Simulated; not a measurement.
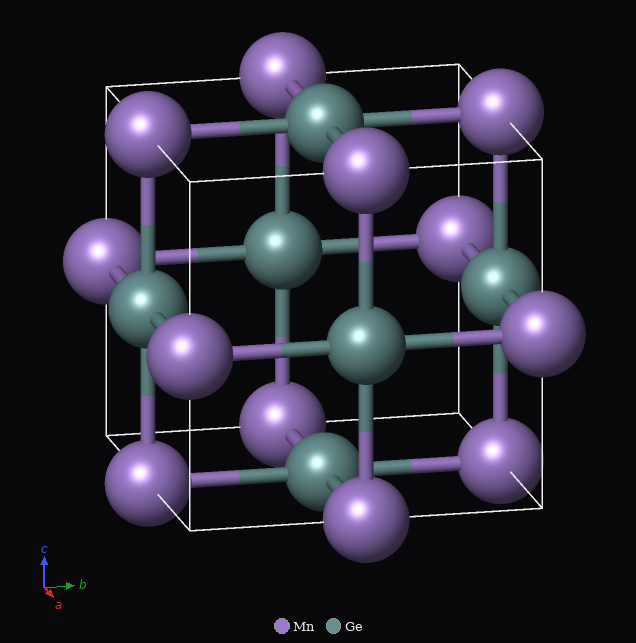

Structure drawing (ball-and-stick), viewed slightly off an axis. The frame is the conventional unit cell; atoms at its boundary are shown with their periodic copies. Cell: a = 4.85 Å, b = 4.85 Å, c = 4.85 Å, α = 90.00°, β = 90.00°, γ = 90.00°.

The structure comes from a random cell made by a generator, so it need not be a real form of the compound. Earlier steps of the study may have refined or changed the cell and positions. The program was used for an electronic-structure calculation on it.

### What structure is drawn here?

The formula is MnGe. The symmetry is that of Pm-3m (No. 221), on a primitive cubic lattice. Atoms per cell: 6 (3 Mn, 3 Ge). Mn is surrounded by four Ge in a square planar arrangement at about 2.4 Å. Ge is linked to four Mn in a square planar arrangement at about 2.4 Å. The bonds build a three-dimensional framework.

Level of theory and settings: DFT PBE, scalar-relativistic, plane waves, PAW, a cutoff energy of 420 eV, an 8×8×8 k-point grid, Gaussian smearing of 0.1 eV, collinear spins.

### Which atoms carry magnetic moments in this run, and how do they order?

The state reached is ferromagnetic. Sizes: Mn 3.1 μB; net moment 9.3 μB in the run's cell of 6 atoms.

### Classify it as metallic or gapped, with the value.

A metal: bands cross the Fermi level.

### Give the Bader charge of each element.

Mn +0.43 e; Ge -0.43 e.

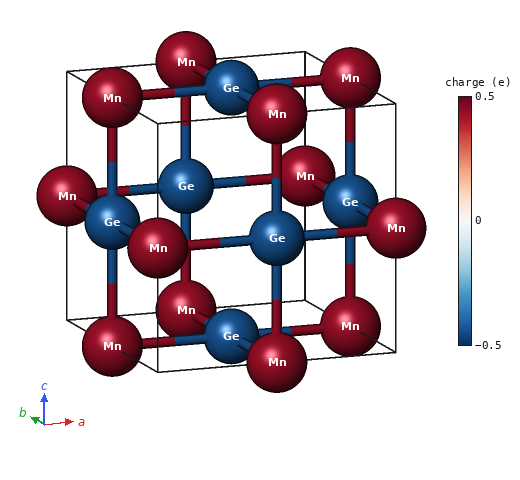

The atoms coloured by those charges. The run's cell of 6 atoms is drawn.

### Has the structure come to rest?

Yes. All forces vanish to within 0.01 eV/Å. The pressure is 0.0 GPa, close to zero.

The run behind this (6 atoms in its input, 2 SCF iterations) needed 3 min of wall time on one thread of Intel Xeon at 2.7 GHz, with a peak memory of 0.77 GiB. Launch command: `dft run input.yaml --threads 1 --pin off --max-ram 2560MiB --backend cpu --events-out ev --progress --plain --runs-dir out`. The host was shared, and the program was a development build.
